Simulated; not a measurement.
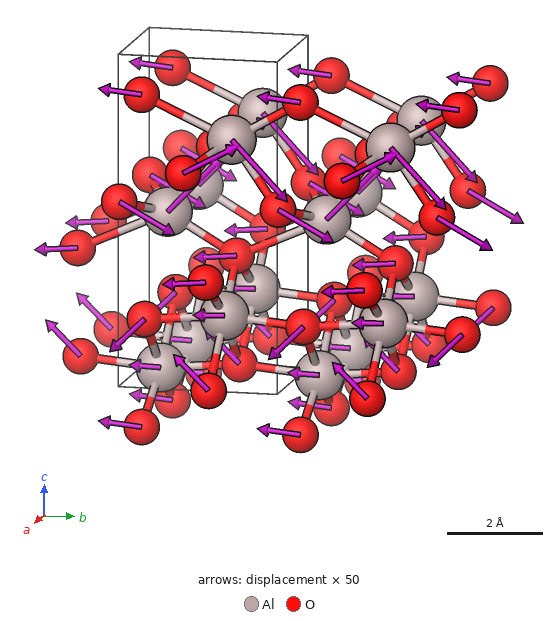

A relaxation of a crystal of Al₂O₃ (a generated structure, set up in Pmn2_1). The starting structure is drawn; purple arrows show the displacements, magnified 50 times.

The picture is a ball-and-stick view of the cell of the calculation, repeated 2 × 2 × 1 with one cell outlined, seen slightly off an axis.

Level of theory: DFT, PBE, plane-wave PAW, default files, scalar-relativistic, frozen cores.

Input
```yaml
crystal:
  lattice:
    - [2.8442099682, 0.0, 0.0]
    - [0.0, 3.4676012478, 0.0]
    - [0.0, 0.0, 7.214984254]
  atoms:
    - { symbol: Al, position: [0.7431737629, 0.8589815844, 0.8232046865] }
    - { symbol: Al, position: [0.7431297378, 0.8144002441, 0.2928108776] }
    - { symbol: Al, position: [0.2431738738, 0.3589852027, 0.5544747863] }
    - { symbol: Al, position: [0.2431293815, 0.3144074238, 0.0848504163] }
    - { symbol: O, position: [0.2431348661, 0.7924506357, 0.4322075961] }
    - { symbol: O, position: [0.2430905455, 0.8114149397, 0.1068690667] }
    - { symbol: O, position: [0.7431743534, 0.1510764201, 0.6198955929] }
    - { symbol: O, position: [0.243169704, 0.6510957635, 0.7577627618] }
    - { symbol: O, position: [0.7431315997, 0.2924769076, 0.945446643] }
    - { symbol: O, position: [-0.2569078246, 0.3114108784, 0.2707775728] }
kpoints:
  mp_grid: { grid: [11, 9, 5] }
scf:
  occupations: { method: fermi_dirac, width: 0.02 }
hamiltonian:
  xc: pbe
  pseudopotentials: { kind: paw, frozen_core: stored }
output:
  forces: true
  stress: true
  populations: true
  efg: { quadrupole_moments_barn: { Al: 0.1466, O: -0.02558 } }
  write_density: true
  write_potential: true
  elf: true
  volumetric_format: npy
relax:
  f_tol: 0.02
  max_steps: 60
```

Command:
```bash
dft run input.yaml --threads 4 --pin off --max-ram 8192MiB --backend cpu --events-out ev --progress --plain --runs-dir out
```

### What did the optimiser do to the structure, and how much energy did it gain?

After 4 geometry steps the energy has fallen by 3.4 meV per atom. The largest force component goes from 0.49 to 0.0048 eV/Å. The largest moves, 0.036 Å, are those of Al1 and Al3. Al1 goes along [0 2 −1]. Largest moves by element: Al 0.036 Å, O 0.028 Å. The lattice vectors keep their values. Near-neighbour distances that change, for instance: Al1–O9 2.153 → 2.205 Å, Al1–O9 (another image) 1.743 → 1.720 Å, Al2–O6 1.955 → 1.944 Å, Al1–O8 1.663 → 1.652 Å. The space group stays Pmn2_1 (No. 31). The run took 57 s on 4 threads of Intel(R) Xeon(R) Platinum 8259CL CPU @ 2.50GHz (Skylake/Cascade Lake), with other jobs on the host, peak memory 0.9 GiB.
